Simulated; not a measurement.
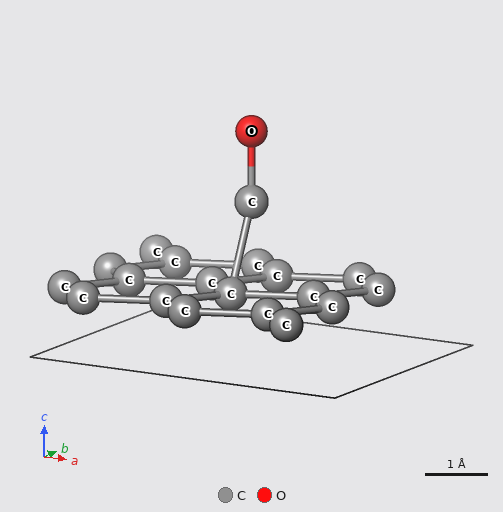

This is the input geometry for a relaxation of a slab of composition C19O. Style: ball-and-stick. Shown: the cell of the calculation, outlined in the plane, without the vacuum (origin shifted), slightly off an axis.

It is CO on graphene monolayer, set down by a guess. The run was meant to prepare an end point of a later path (molecule hop) calculation, from a guessed geometry; whether the relaxed structure still is that end point isn't judged here.

Computed with DFT PBE, scalar-relativistic, plane waves, PAW.

Input file:
```yaml
crystal:
  lattice:
    - [7.398, 0.0, 0.0]
    - [-3.699, 6.406856, 0.0]
    - [0.0, 0.0, 13.0]
  atoms:
    - { symbol: C, position: [0.0, 0.0, 0.0769231] }
    - { symbol: C, position: [0.2222222, 0.1111111, 0.0769231] }
    - { symbol: C, position: [0.0, 0.3333333, 0.0769231] }
    - { symbol: C, position: [0.2222222, 0.4444444, 0.0769231] }
    - { symbol: C, position: [0.0, 0.6666667, 0.0769231] }
    - { symbol: C, position: [0.2222222, 0.7777778, 0.0769231] }
    - { symbol: C, position: [0.3333333, 0.0, 0.0769231] }
    - { symbol: C, position: [0.5555556, 0.1111111, 0.0769231] }
    - { symbol: C, position: [0.3333333, 0.3333333, 0.0769231] }
    - { symbol: C, position: [0.5555556, 0.4444444, 0.0769231] }
    - { symbol: C, position: [0.3333333, 0.6666667, 0.0769231] }
    - { symbol: C, position: [0.5555556, 0.7777778, 0.0769231] }
    - { symbol: C, position: [0.6666667, 0.0, 0.0769231] }
    - { symbol: C, position: [0.8888889, 0.1111111, 0.0769231] }
    - { symbol: C, position: [0.6666667, 0.3333333, 0.0769231] }
    - { symbol: C, position: [0.8888889, 0.4444444, 0.0769231] }
    - { symbol: C, position: [0.6666667, 0.6666667, 0.0769231] }
    - { symbol: C, position: [0.8888889, 0.7777778, 0.0769231] }
    - { symbol: C, position: [0.0302512, 0.7507961, 0.1892308] }
    - { symbol: O, position: [0.0302512, 0.7507961, 0.2784615] }
basis:
  ecutwfc: 420.0
kpoints:
  mp_grid: { grid: [2, 2, 1] }
hamiltonian:
  xc: pbe
scf:
  occupations: { method: gaussian, width: 0.05 }
  lower_state_search: "off"
relax:
  f_tol: 0.03
  max_steps: 60
  adjacent_minimum: "off"
```

Launched with:
```bash
dft run input.yaml --threads 1 --pin off --max-ram 3072MiB --backend cpu --events-out ev --progress --plain --runs-dir out
```

Question: What does the optimiser find from here?

Answer: Over 18 accepted moves (21 points after the start) the energy falls by 4.123 eV per cell of the calculation. The largest force component goes from 3 to 0.025 eV/Å. The line search rejected the trial steps at points 11, 14, 17 of the run, counted from 0. The forces were under the threshold at step 18 (counted from 0), but the run went on from there. C19 moves most relative to the structure's centre: 2.07 Å at 15° to the normal (+c side). By element the largest moves are C 2.07 Å, O 1.53 Å. The lattice vectors keep their values. Among the contacts that change: C5–C19 1.559 → 3.814 Å, C18–C19 1.864 → 3.863 Å, C6–C19 1.976 → 3.898 Å, C19–O20 1.160 → 1.136 Å. Near contacts open: C5–C19 (1.56 → 3.81 Å). The run took 2.8 min on 1 thread of Arm Neoverse V1, with other jobs on the host, peak memory 0.67 GiB.

The structure at the end:

```xyz
20
Lattice="7.3980 0.0000 0.0000 -3.6990 6.4069 0.0000 0.0000 0.0000 13.0000" Properties=species:S:1:pos:R:3 pbc="T T T"
C     3.6952    6.3988    0.8066
C     1.2438    0.7121    0.8063
C    -1.2266    2.1385    0.8071
C    -0.0038    2.8445    0.8072
C    -2.4552    4.2598    0.8071
C    -1.2266    4.9692    0.8069
C     2.4722    0.0030    0.8063
C     3.6950    0.7088    0.8067
C     1.2439    2.1239    0.8068
C     2.4724    2.8332    0.8070
C    -0.0039    4.2630    0.8073
C     1.2439    4.9835    0.8074
C     1.2439    6.3953    0.8071
C     6.1714    0.6977    0.8070
C     3.6950    2.1273    0.8070
C     4.9429    2.8477    0.8071
C     2.4724    4.2741    0.8072
C     3.6950    4.9803    0.8067
C    -2.5180    5.3301    4.4672
O     4.7294    4.3912    5.0879
```

The end point in the same view:

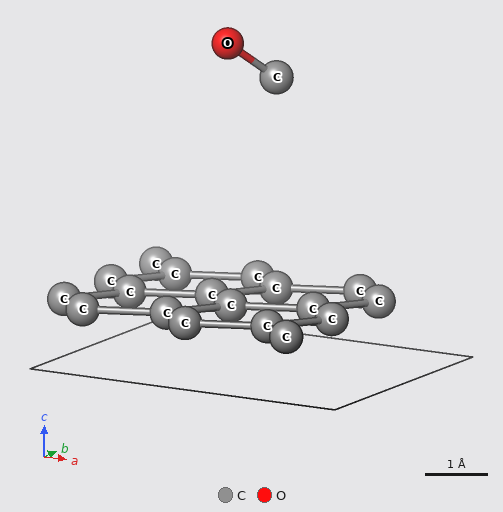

Limits of the set-up: the periodic images lie only 7.4 Å apart, so the values are limited by the cell's size.
